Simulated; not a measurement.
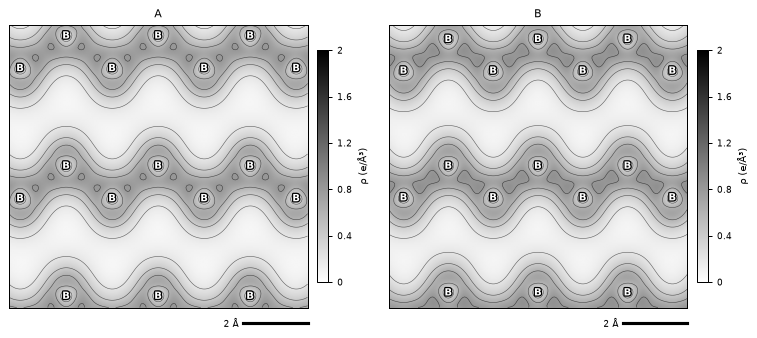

B. The valence charge density (pseudo) of two cells that differ in size, on the (011̄) plane of each (indices in the axes of the calculation cell), at one length scale and on one colour scale; one has 7.7 and the other 8.3 Å³ an atom.

These are results of DFT, LDA (PW92), plane waves (420 eV) with PAW, scalar-relativistic, not measurements.

In a PAW calculation such maps are meaningful between the atoms, not at the nuclei.

Which is the denser cell? Describe the effect of the change.

Answer. Panel B is the smaller cell, by 8 % in volume. From the larger cell to the smaller, the shortest B–B contact goes from 1.76 to 1.71 Å, and the density at its midpoint from 0.77 to 0.82 e/Å³; the pressure goes from −7 to 8 GPa.

Run times: of two timed runs behind this (inputs of 2 atoms), the shorter took 0.57 s of wall time and the longer 0.6 s, on 2 threads (processor not recorded). The program was a development build.
